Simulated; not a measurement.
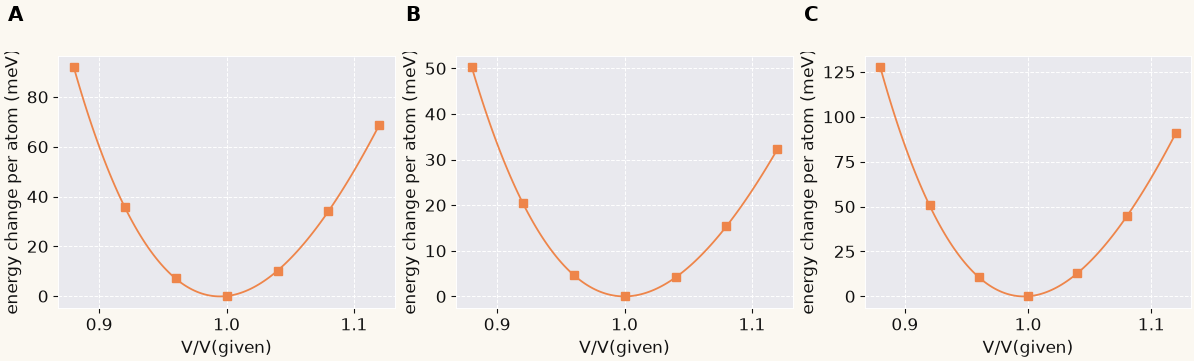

Each panel shows the energy change per atom against V/V(given) for one of these solids: Bi, Fm-3m (No. 225), 31.4 Å³/atom; Cl, Cmce (No. 64), 28.0 Å³/atom; Co, Pm-3m (No. 221), 11.4 Å³/atom.

Method: plane-wave DFT, scalar-relativistic PAW made under PBE with cores redone for the functional, no dispersion; the given relaxed cell is scaled uniformly, energy at zero smearing counts from the unscaled cell, pressure at the given Fermi-Dirac smearing is positive in compression. Level: r2SCAN, no spin polarisation.

Q: Match the panels to the solids.

A: A is Bi (energy change per atom from 0.00 meV to 92.00 meV, V0 31.24 Å³/atom, B0 56.1 GPa); B is Cl (energy change per atom from 0.00 meV to 50.27 meV, V0 27.95 Å³/atom, B0 31.6 GPa); C is Co (energy change per atom from 0 meV to 128 meV, V0 11.39 Å³/atom, B0 208 GPa).

For Cl, limits of the calculation: bonds stretch with the cell, so the curve is stiffer than the relaxed crystal.

For Co, limits of the calculation: held non-magnetic: a magnetic state may lie lower.

Time and hardware: 21 timed runs behind this (r2SCAN equation of state) took 4.2 to 29 s of wall time each (median 6.9 s), on one thread of Intel Xeon Platinum 8259CL (Skylake/Cascade Lake). The hosts were shared, so the times are rough. The program was a development build.
